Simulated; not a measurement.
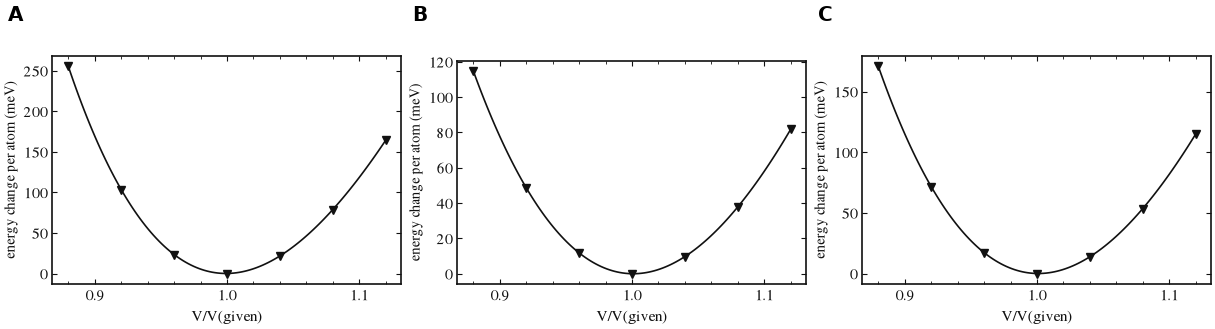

Each panel shows the energy change per atom against V/V(given) for one of these solids: Nb, P6_3/mmc (No. 194), 18.6 Å³/atom; Ru, Fm-3m (No. 225), 13.6 Å³/atom; Zr, P6_3/mmc (No. 194), 23.6 Å³/atom.

Calculation: plane-wave DFT, scalar-relativistic PAW made under PBE with cores redone for the functional, no dispersion; the given relaxed cell is scaled uniformly, energy at zero smearing counts from the unscaled cell, pressure at the given Fermi-Dirac smearing is positive in compression. Level: r2SCAN, spin-polarised. The state reached is without moments.

Which panel belongs to which solid?

Answer. A is Ru (energy change per atom from 0 meV to 255 meV, V0 13.55 Å³/atom, B0 331 GPa); B is Zr (energy change per atom from 0 meV to 115 meV, V0 23.6 Å³/atom, B0 90.9 GPa); C is Nb (energy change per atom from 0 meV to 171 meV, V0 18.57 Å³/atom, B0 166 GPa).

Run times: 21 timed runs behind this (r2SCAN equation of state) needed 4.4 to 61 s of wall time each (median 30 s), on 2 threads of Arm Neoverse V1 or Intel Xeon 6975P-C (Granite Rapids). The hosts were shared, so the times are rough. The program was a development build.
